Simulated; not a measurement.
Structure (in its standard cell), coordinates from a relaxation with DFT, PBEsol, plane waves (420 eV) with PAW, scalar-relativistic; the starting structure was generated, so it need not be a known form of this composition:

```cif
data_structure
_symmetry_space_group_name_H-M 'P6/mmm'
_symmetry_Int_Tables_number 191
_cell_length_a 5.4495
_cell_length_b 5.4495
_cell_length_c 3.3566
_cell_angle_alpha 90.000
_cell_angle_beta 90.000
_cell_angle_gamma 120.000
_cell_volume 86.32
loop_
_atom_site_label
_atom_site_type_symbol
_atom_site_symmetry_multiplicity
_atom_site_Wyckoff_symbol
_atom_site_fract_x
_atom_site_fract_y
_atom_site_fract_z
_atom_site_occupancy
Tl1 Tl 1 a 0.00000 0.00000 0.00000 1
Tl2 Tl 2 d 0.33333 0.66667 0.50000 1
```

### What does the kinematic electron diffraction pattern along [201] look like at 300 kV (B = 1 Å²)?

The spots form a centred rectangular net whose two shortest vectors correspond to d = 1.57 Å and 1.43 Å, 63.0° apart. They are 0 3 0 and 1 1 -2. The pattern has symmetry 2mm. Reflections such as 0 1 0, 0 2 0, 1 -1 -2 are allowed by the space group alone, but for these atoms absent or too weak to see.

Strongest reflections with d > 0.80 Å, one of each family (|F|² from tabulated Gaussian fits of the electron scattering factors, times a small damping for the curvature of the Ewald sphere):

| hkl | d (Å) | I (strongest = 100) |
| --- | --- | --- |
| 0 3 0 | 1.573 | 100 |
| 1 1 -2 | 1.429 | 80 |
| 1 4 -2 | 0.878 | 18 |
| 2 -1 -4 | 0.802 | 12 |

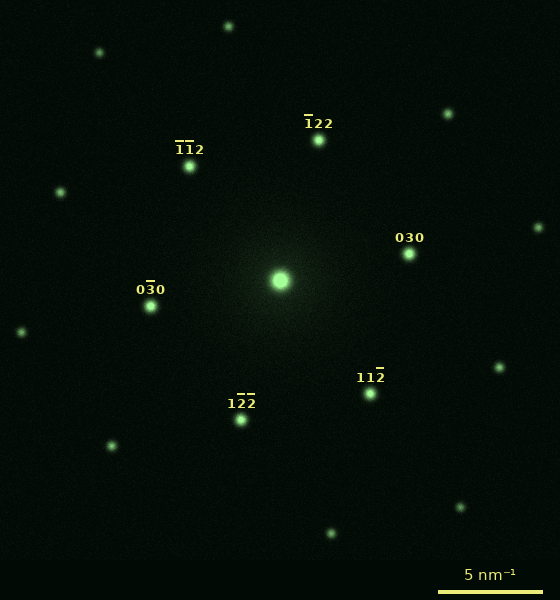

Calculated pattern, seen from the source side with [201] pointing towards the source.

Run time: the PBEsol relaxation behind this (3 atoms in its input) took 7 s on 2 threads of Arm Neoverse V2. The host was shared, and the program was a development build.
